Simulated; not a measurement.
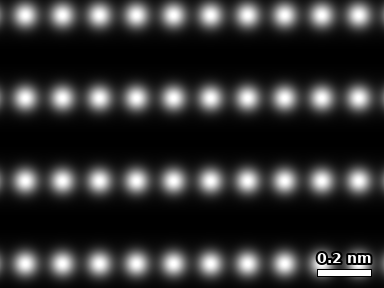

HAADF-like image of In (Pm-3m, No. 221). Simulated incoherent Z contrast: every atom adds Z^1.7 spread by a probe of 0.77 Å full width; channelling and multiple scattering are left out. The probe carries 25 % of its weight in a tail 2.5 times as wide. Model: the input geometry of an electronic-structure calculation (not necessarily at equilibrium); the starting structure was generated, so it need not be a known form of this composition.

Space group Pm-3m (No. 221). a = 3.214 Å, b = 3.214 Å, c = 3.214 Å, α = 90.00°, β = 90.00°, γ = 90.00°
| atom | site | symmetry | x | y | z |
| --- | --- | --- | --- | --- | --- |
| In | 1a | m-3m | 0.0000 | 0.0000 | 0.0000 |

Along which zone axis is the crystal seen: [210], [111], [110] or [211]? (Directions equivalent by symmetry count as one.)

[210]. The projected cells are 1.44 × 3.21 Å, 90° for [210]; 2.62 × 2.62 Å, 120° for [111]; 2.27 × 3.21 Å, 90° for [110]; 1.86 × 2.27 Å, 90° for [211], and the image repeats as the [210] one does.

Timing: the calculation behind this took 2.5 s of wall time on 2 threads (processor not recorded). The program was a development build.
